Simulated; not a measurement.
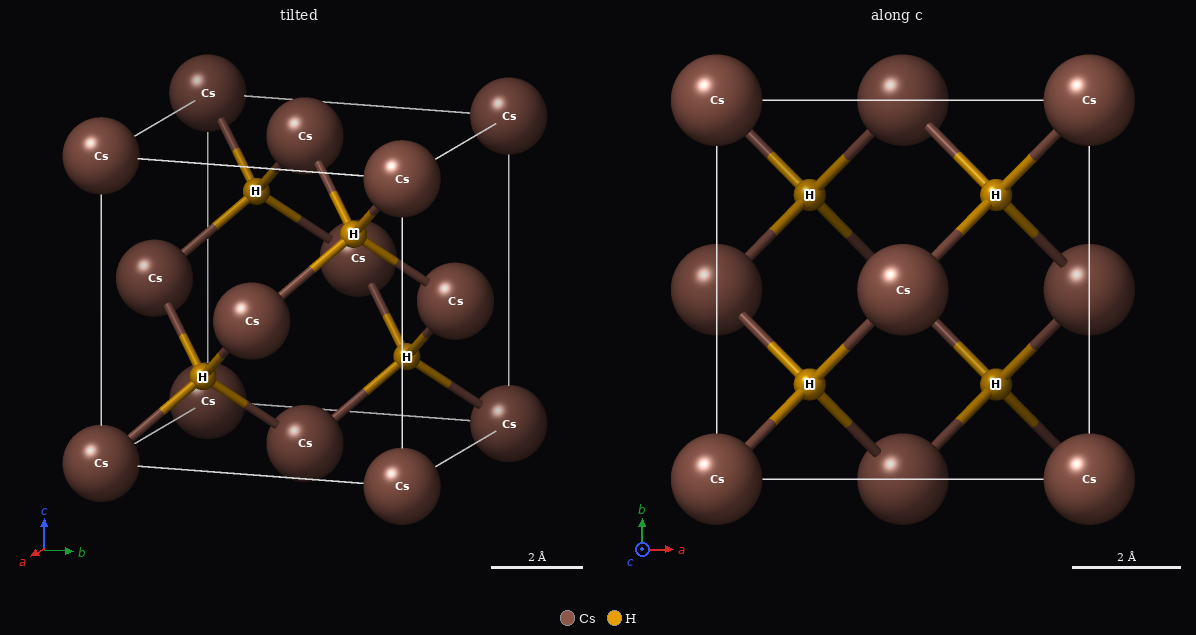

Drawn in the ball-and-stick manner and seen slightly off an axis and along the c axis. The drawn cell (a repeat of the simulation cell) is drawn as a box.

CsH, a = 6.955 Å, b = 7.070 Å, c = 6.955 Å, α = 90.00°, β = 90.00°, γ = 90.00°. Strictly the space group is I-4m2 (No. 119, within 0.01 Å). It is a distorted form of a face-centred cubic structure, space group F-43m (No. 216) within 0.25 Å: zinc blende (sphalerite type). It goes back to a structure type filled with these elements by a generator (whether the compound takes this form wasn't checked). The cell was then strained or its atoms displaced on purpose. The program was used for an electronic-structure calculation on it.

This one geometry was computed with an electronic-structure code (DFT, plane waves, PAW) at three levels of theory: HSE06, PBE and r2SCAN. It was relaxed with r2SCAN and then strained.

### How does the band gap change with the level of theory?

PBE: a gap of 2.86 eV, indirect; r2SCAN: a gap of 3.13 eV, indirect; HSE06: a gap of 3.77 eV, indirect.

### Collect the results in a table.

| level | cutoff (eV) | k-mesh of the run's cell | gap (eV) | pressure (GPa) |
| --- | --- | --- | --- | --- |
| HSE06 | 420 | 4×4×4 | 3.77 | 0.0 |
| PBE | 420 | 6×6×6 | 2.86 | 0.0 |
| r2SCAN | 500 | 6×6×6 | 3.13 | 0.0 |

Gaps are taken on the k-mesh, the band path or extra points of each run.

Wall-clock times with 2 atoms in the input: PBE single point, 1.4 s; r2SCAN single point, 4.3 s; HSE06 single point, 34 s. They ran on 2 threads of Intel Xeon Platinum 8375C (Ice Lake). The times give a sense of scale, and aren't a controlled comparison. The hosts were shared, so the times are rough. The program was a development build.
